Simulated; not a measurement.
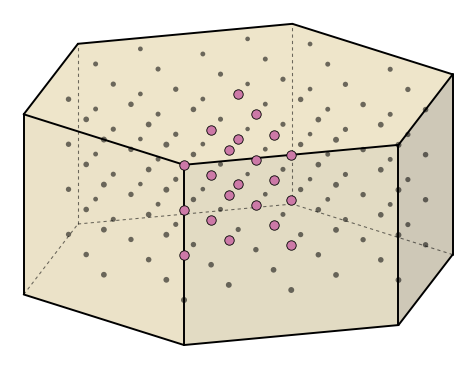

The Γ-centred 6×6×4 k-point mesh of a calculation on YN (DFT, PBEsol, plane waves, PAW), folded into the first Brillouin zone of the 4-atom cell that was run; each point of the zone's surface is drawn once. One point of each star is marked in colour. Space group P6_3/mmc. The structure was generated and need not be a known form of this composition.

```
Y N
1.0
     3.40230    0.00000    0.00000
    -1.70115    2.94648    0.00000
     0.00000    0.00000    5.97160
Y N
2 2
Direct
  0.00000 0.00000 0.00000
  0.00000 0.00000 0.50000
  0.33333 0.66667 0.25000
  0.66667 0.33333 0.75000
```

> To how many irreducible points do the crystal's point group and time reversal reduce the mesh (magnetic order left aside)?

21 of 144.

> List one member of each star with its weight, in the reciprocal vectors of this cell.

| k₁ | k₂ | k₃ | weight |
| --- | --- | --- | --- |
| 0 | 0 | 0 | 1 |
| 0 | 0 | 1/4 | 2 |
| 1/6 | 0 | 0 | 6 |
| 1/6 | 0 | 1/4 | 12 |
| 0 | 0 | 1/2 | 1 |
| 1/3 | −1/6 | 0 | 6 |
| 1/6 | 0 | 1/2 | 6 |
| 1/3 | −1/6 | 1/4 | 12 |
| 1/3 | 0 | 0 | 6 |
| 1/3 | 0 | 1/4 | 12 |
| 1/3 | −1/6 | 1/2 | 6 |
| 1/3 | 0 | 1/2 | 6 |
| 1/2 | −1/6 | 0 | 12 |
| 1/2 | −1/6 | 1/4 | 24 |
| 1/2 | 0 | 0 | 3 |
| 1/2 | −1/6 | 1/2 | 12 |
| 1/2 | 0 | 1/4 | 6 |
| 1/2 | 0 | 1/2 | 3 |
| 2/3 | −1/3 | 0 | 2 |
| 2/3 | −1/3 | 1/4 | 4 |
| 2/3 | −1/3 | 1/2 | 2 |

> How fine is the mesh?

Spacing |bᵢ|/nᵢ = 0.355, 0.355, 0.263 1/Å (2π included).

Cost: the PBEsol single point behind this (4 atoms in its input) needed 1.2 s of wall time on 4 threads (processor not recorded). Command: `dft run input.yaml --threads 4 --pin off --max-ram 3686MiB --backend cpu --events-out ev --progress --plain --runs-dir out`. The program was a development build.
